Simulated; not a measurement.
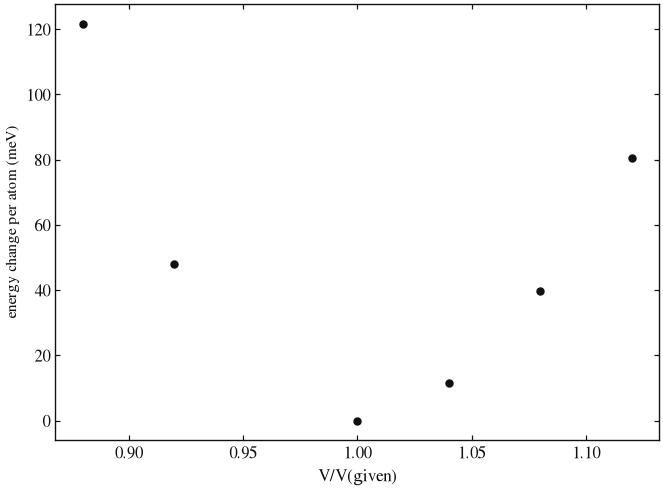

The plot gives the computed energy change per atom against V/V(given) for Pd, space group Pm-3m (No. 221).

Structure:
```
Pd
1.0
     2.61561    0.00000    0.00000
     0.00000    2.61561    0.00000
     0.00000    0.00000    2.61561
Pd
1
Direct
  0.00000 0.00000 0.00000
```

Computed with an electronic-structure code: plane-wave DFT, scalar-relativistic PAW made under PBE with cores redone for the functional, no dispersion; the given relaxed cell is scaled uniformly, energy at zero smearing counts from the unscaled cell, pressure at the given Fermi-Dirac smearing is positive in compression. Level: PBE, no spin polarisation.

wave cutoff 420 eV; smearing width 0.1 eV; k mesh 13×13×13.

V(given) is 17.89 Å³/atom.

The point at V/V(given) 0.96 is left out of the plot. What does the calculation give there?

| V/V(given) | energy change per atom (meV) |
| --- | --- |
| 0.96 | 10 |

Run times: 7 timed runs behind this (PBE equation of state) took 2.3 to 3.3 s of wall time each (median 2.5 s), on one thread of Intel Xeon Platinum 8259CL (Skylake/Cascade Lake). The hosts were shared with other jobs. The program was a development build.
